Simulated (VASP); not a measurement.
```xyz
1
Lattice="2.9190 0.0000 0.0000 0.0000 2.9190 0.0000 0.0000 0.0000 2.9190" Properties=species:S:1:pos:R:3 pbc="T T T"
Sn    0.0000    0.0000    0.0000
```

Space group Pm-3m; a generated structure, not necessarily the stable one; changed on purpose from its base cell (volume × 0.92); computed pressure about 6 GPa in this cell.

Level of theory: Kohn-Sham DFT of a periodic cell, LDA, VASP PAW LDA potentials, recommended (VASP 6.6.1).

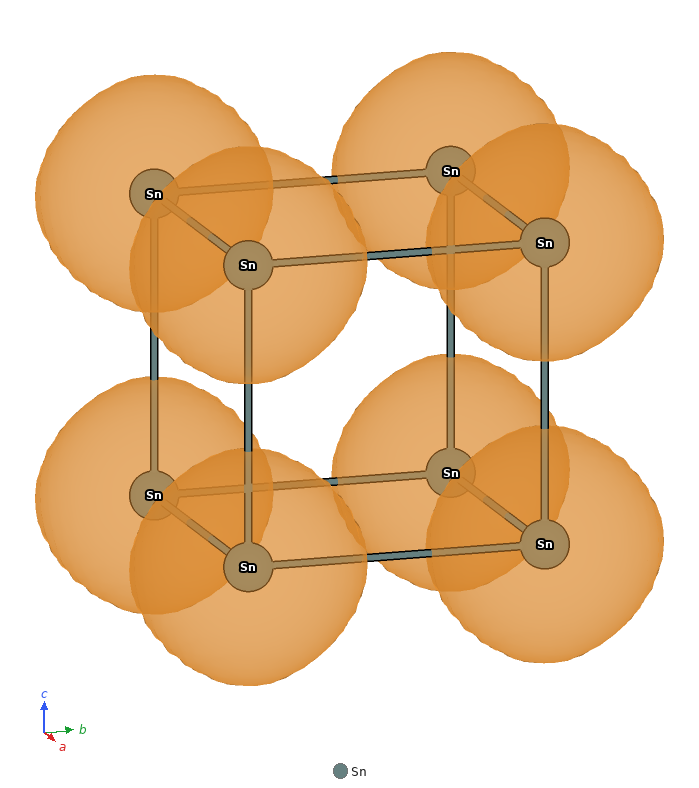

Sn. Isosurface of the valence pseudo-density at 0.4 e/Å³ (orange), seen slightly off an axis. Sticks mark near contacts.

The density is the valence pseudo-density of a PAW calculation; it isn't the true density close to the nuclei.

Q: How is the density connected at this value?

A: At this value the density breaks into separate islands; it holds about 75 % of the electrons treated as valence. It bridges none of the near contacts. It is pinched off along the shortest Sn–Sn (2.92 Å) contacts. On the grid the lowest density along these lines, outside the cores, is 0.28 e/Å³ (Sn–Sn, 2.92 Å).

Cost: the LDA single point behind this took 9.7 s of wall time on one MPI rank of Intel Xeon Platinum 8488C (Sapphire Rapids). Launch command: `mpirun -np 1 vasp_std > vasp.out`. The host was shared, so the time is rough.
